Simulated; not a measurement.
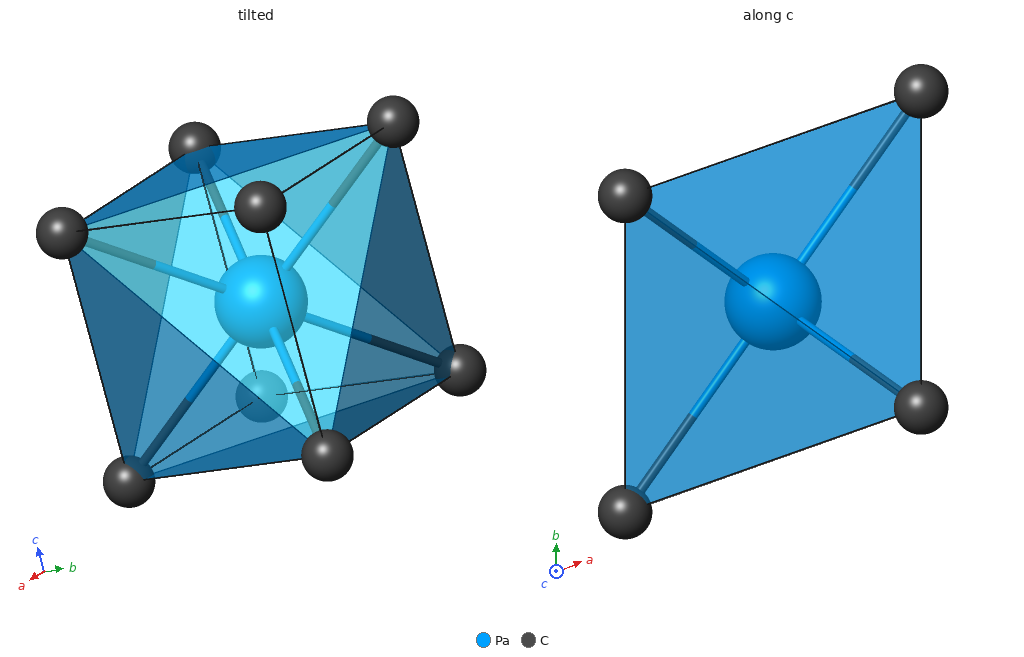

We look at a polyhedral model of the crystal slightly off an axis and along the c axis. The frame is the simulation cell; atoms at its boundary are shown with their periodic copies.

The input file of the run:
```yaml
crystal:
  lattice:
    - [0.0126939332, 2.5387866347, 2.5387866347]
    - [2.5514805679, 0.0, 2.5514805679]
    - [2.5387866347, 2.5387866347, 0.0126939332]
  atoms:
    - { symbol: Pa, position: [0.5, 0.5, 0.5], spin: 0.05 }
    - { symbol: C, position: [0.0, 0.0, 0.0] }
basis:
  ecutwfc: 420
  ecutrho_ratio: 4
kpoints:
  mp_grid: { grid: [12, 12, 12] }
hamiltonian:
  xc: pbe
scf:
  occupations: { method: gaussian, width: 0.05 }
output:
  forces: true
  stress: true
  eigenvalues: true
  populations: true
magnetization:
  spin_polarized: true
```

Calculation details: unnamed code, DFT PBE, scalar-relativistic, plane waves, PAW; a cutoff energy of 420 eV, a 12×12×12 grid in reciprocal space, Gaussian smearing of 0.05 eV, collinear spins.

Metal or not?

No gap: in this calculation bands cross the Fermi level.

Would the cell expand or shrink if it could?

The computed pressure is 0.0 GPa, close to zero. The stress isn't hydrostatic: its largest component is 0.7 GPa in size.

Does it come out magnetic?

No: the moments vanish.

The structure was taken from a structure type filled with these elements by a generator (whether the compound takes this form wasn't checked). The cell was then strained or its atoms displaced on purpose. It went into a calculation with the program.

Timing: a run of the PBE single point behind this (2 atoms in its input) needed 7 s of wall time on 2 threads of Intel Xeon Platinum 8488C (Sapphire Rapids). Launch command: `dft run input.yaml --threads 2 --pin off --max-ram 3072MiB --backend cpu --events-out ev --progress --plain --runs-dir out`. The host was shared, and the program was a development build.
